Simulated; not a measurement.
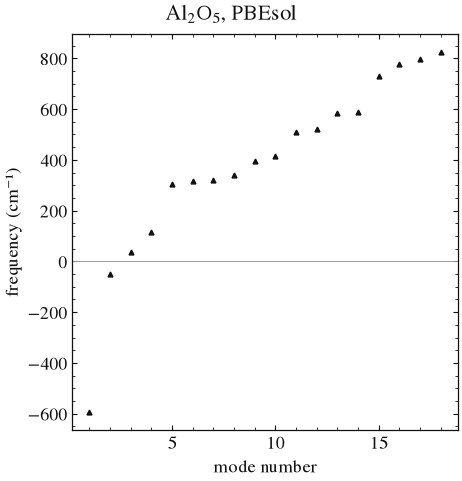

Plotted: zone-centre optical phonon frequencies (the three acoustic modes are left out) for Al₂O₅, space group C2/m (No. 12) (cell built by us, not taken from a database). Imaginary frequencies are drawn as negative.

Starting cell:
```
Al O
1.0
     4.87576   -1.49258   -0.88429
     4.87576    1.49258   -0.88429
    -5.24900    0.00000    6.41616
Al O
2 5
Direct
  0.41279 0.41279 0.68595
  0.58721 0.58721 0.31405
  0.63488 0.63488 0.01660
  0.36512 0.36512 0.98340
  0.00000 0.00000 0.00000
  0.12294 0.12294 0.45591
  0.87706 0.87706 0.54409
```

How it was computed, with an electronic-structure code: harmonic phonon frequencies at the zone centre with atoms at rest in the given cell, without the long-range term of polar modes, the three translations left out, imaginary frequencies are negative; plane waves with PAW datasets, Γ-centred k mesh. Level: PBEsol, no spin polarisation.

```tsv
setting	value
wave cutoff	420 eV
k mesh	12×12×8
occupations	fixed
pressure	0 GPa
phonon method	linear response
```

**What do the frequencies say about stability?**

Two modes are imaginary, the softest at 594.5i cm⁻¹, so the structure is dynamically unstable.

**What is the highest frequency?**

The highest mode lies at 826.3 cm⁻¹ (without the field of polar modes).

Keep in mind: a crossing between the sampled k points may be missed; response not fully shown to be converged on the k mesh.

The PBEsol phonon run behind this took 13 min on 4 threads of Intel Xeon Platinum 8259CL (Skylake/Cascade Lake), with a peak memory of 4.7 GiB. Command: `dft run input.yaml --threads 4 --pin off --max-ram 12288MiB --backend cpu --events-out ev --progress --plain --runs-dir out`. The host was shared, so the time is rough. The program was a development build.
